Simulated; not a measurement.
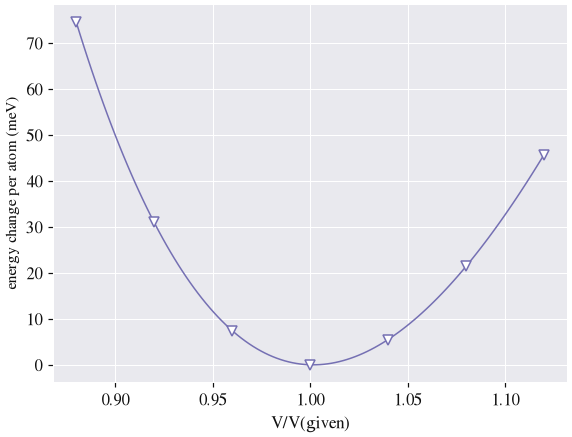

Plotted: energy change per atom against V/V(given).

Computed with an electronic-structure code: plane-wave DFT, scalar-relativistic PAW made under PBE with cores redone for the functional, no dispersion; the given relaxed cell is scaled uniformly, energy at zero smearing counts from the unscaled cell, pressure at the given Fermi-Dirac smearing is positive in compression. Level: BLYP, no spin polarisation.

Question: For which of these solids was it computed?
A. Bi, Fd-3m (No. 227), 51.5 Å³/atom
B. Be, Pm-3m (No. 221), 10.5 Å³/atom
C. Sr, P6/mmm (No. 191), 56.9 Å³/atom

Answer: A, Bi: energy change per atom from 0.00 meV to 74.68 meV, V0 51.61 Å³/atom, B0 24.9 GPa. The others give: Be, energy change per atom from 0.00 meV to 40.18 meV, V0 10.53 Å³/atom, B0 68.4 GPa; Sr, energy change per atom from 0.00 meV to 28.24 meV, V0 56.76 Å³/atom, B0 9.53 GPa.

Run times: 21 timed runs behind this (BLYP equation of state) took 0.51 to 5.2 s of wall time each (median 1.7 s), on 2 threads of Arm Neoverse V1 (where recorded). Some hosts were shared, so the times are rough. The program was a development build.
